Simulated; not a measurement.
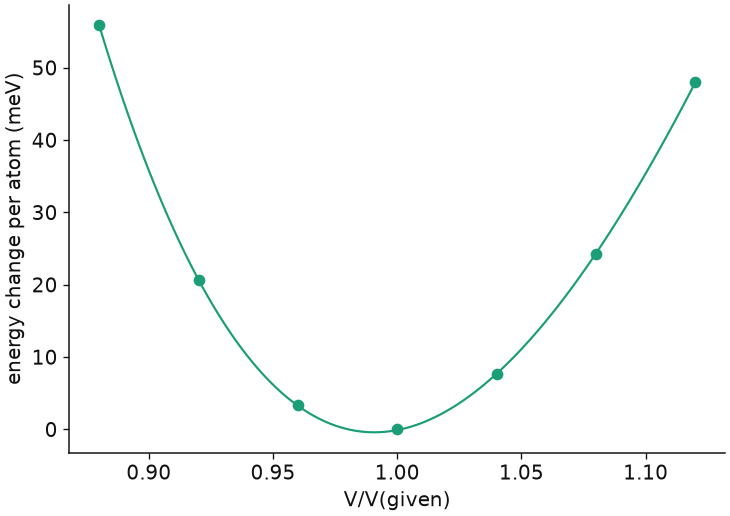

The picture above shows the energy change per atom against V/V(given).

Calculation: plane-wave DFT, scalar-relativistic PAW made under PBE with cores redone for the functional, no dispersion; the given relaxed cell is scaled uniformly, energy at zero smearing counts from the unscaled cell, pressure at the given Fermi-Dirac smearing is positive in compression. Level: revPBE, no spin polarisation.

Question: For which of these solids was it computed?
A. Ge, Im-3m (No. 229), 19.7 Å³/atom
B. Na, Pm-3m (No. 221), 42.3 Å³/atom
C. Nb, Fd-3m (No. 227), 26.4 Å³/atom

Answer: A, Ge: energy change per atom from 0.00 meV to 55.93 meV, V0 19.51 Å³/atom, B0 59 GPa. The others give: Nb, energy change per atom from 0.00 meV to 85.61 meV, V0 26.25 Å³/atom, B0 63.4 GPa; Na, energy change per atom from 0.00 meV to 11.88 meV, V0 42.15 Å³/atom, B0 5.54 GPa.

Time and hardware: 21 timed runs behind this (revPBE equation of state) took 0.57 to 1.5 s of wall time each (median 0.95 s), on 2 threads of Arm Neoverse V1 (where recorded). Some hosts were shared with other jobs. The program was a development build.
